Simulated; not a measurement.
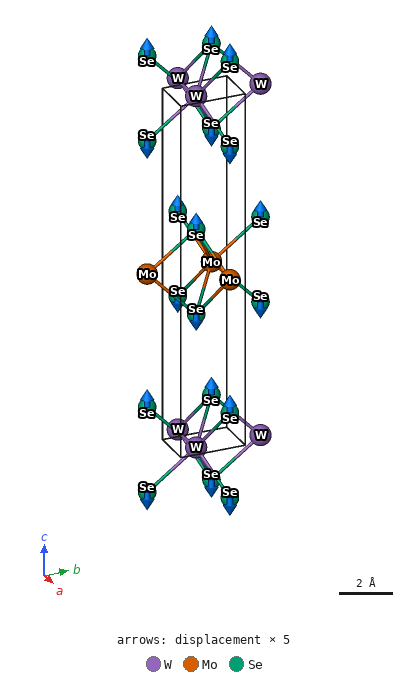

A relaxation of a crystal of MoWSe4 (built on the 2H bulk host type). The starting structure is drawn; blue arrows show the displacements (the part carried along by the change of the cell is left out), 5 times their true length.

The picture is a ball-and-stick view of the cell of the calculation, seen slightly off an axis.

These are results of DFT, PBE-D3(BJ), plane waves, PAW, not measurements.

Input file:
```yaml
crystal:
  lattice:
    - [3.28371547, 0.0, 0.0]
    - [-1.64185774, 2.84378102, 0.0]
    - [0.0, 0.0, 13.58732707]
  atoms:
    - { symbol: W, position: [0.66666667, 0.33333333, 0.0] }
    - { symbol: Mo, position: [0.33333333, 0.66666667, 0.5] }
    - { symbol: Se, position: [0.33333333, 0.66666667, 0.12100079] }
    - { symbol: Se, position: [0.66666667, 0.33333333, 0.62100079] }
    - { symbol: Se, position: [0.33333333, 0.66666667, 0.87899921] }
    - { symbol: Se, position: [0.66666667, 0.33333333, 0.37899921] }
kpoints:
  mp_grid: { grid: [12, 12, 2] }
hamiltonian:
  xc: pbe
  dispersion: d3bj
scf:
  occupations: { method: fermi_dirac, width: 0.02 }
relax:
  f_tol: 0.005
  cell: {}
```

Command:
```bash
dft run input.yaml --threads 4 --pin off --max-ram 6451MiB --backend cpu --events-out ev --progress --plain --runs-dir out
```

**Which element moves most?**

Selenium: up to 0.14 Å, against 0.00 Å for molybdenum.

**What happened in the run?**

After 6 accepted moves (9 points after the start) the energy has fallen by 21.4 meV per atom. Largest force component: 0.83 eV/Å at the start, under 0.0001 eV/Å at the end. The pressure goes from 2.10 to 0.00 GPa. The line search rejected the trial step at point 6 of the run, counted from 0. At 2 points the geometry stayed and the basis and grid were re-selected for the new cell (energy shift of 0.2 meV per atom at most each time). The largest moves relative to the cell, 0.14 Å, are those of Se3 and Se5. Se3 goes along +c. Mo and W stay in place. Cell: a = b 3.284 → 3.278 Å (−0.2 %), c 13.587 → 12.761 Å (−6.1 %). Volume −6.4 %. Some distances before and after: W1–Se3 2.509 → 2.534 Å, Mo2–Se4 2.509 → 2.526 Å. The space group stays P-6m2 (No. 187). Cost: 91 s on 4 threads of Intel(R) Xeon(R) Processor @ 2.50GHz (Skylake/Cascade Lake), on a shared host, peak memory 0.62 GiB.
